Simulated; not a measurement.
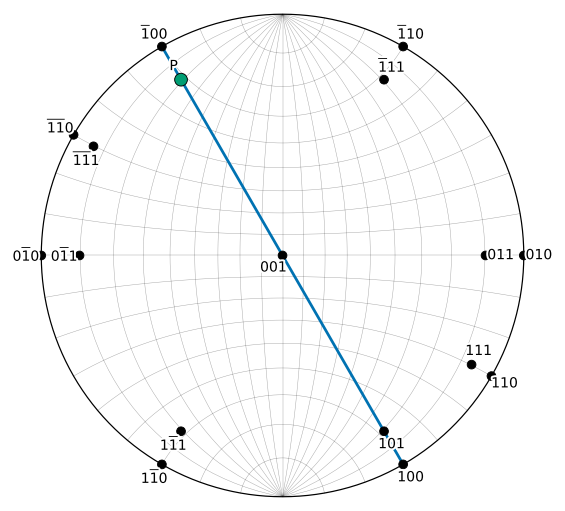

Stereographic projection of plane normals (upper hemisphere) centred on (0 0 1). Crystal: MgGeP2, the input geometry of an electronic-structure calculation (not necessarily at equilibrium); the starting structure was generated, so it need not be a known form of this composition. The drawing is computed from the coordinates (standard cell, symmetry found to 0.002 Å).

a = 3.972 Å, b = 3.972 Å, c = 19.825 Å, α = 90.00°, β = 90.00°, γ = 120.00°.

### Index the pole marked P.

P is (−1 0 1), in four indices (−1 0 1 1), 80.2° from the centre.

### Which zone does the coloured great circle trace?

The zone [0 1 0]: its poles satisfy k = 0.

### What is the angle between the normals of (1 0 1) and (1 1 0), and what are their d_hkl = 1/|g|?

31.4°; d = 3.389 Å and 1.986 Å.

Timing: the PBE single point behind this (4 atoms in its input) took 4 s on 2 threads of Intel Xeon 6975P-C (Granite Rapids). The host was shared, so the time is rough. The program was a development build.
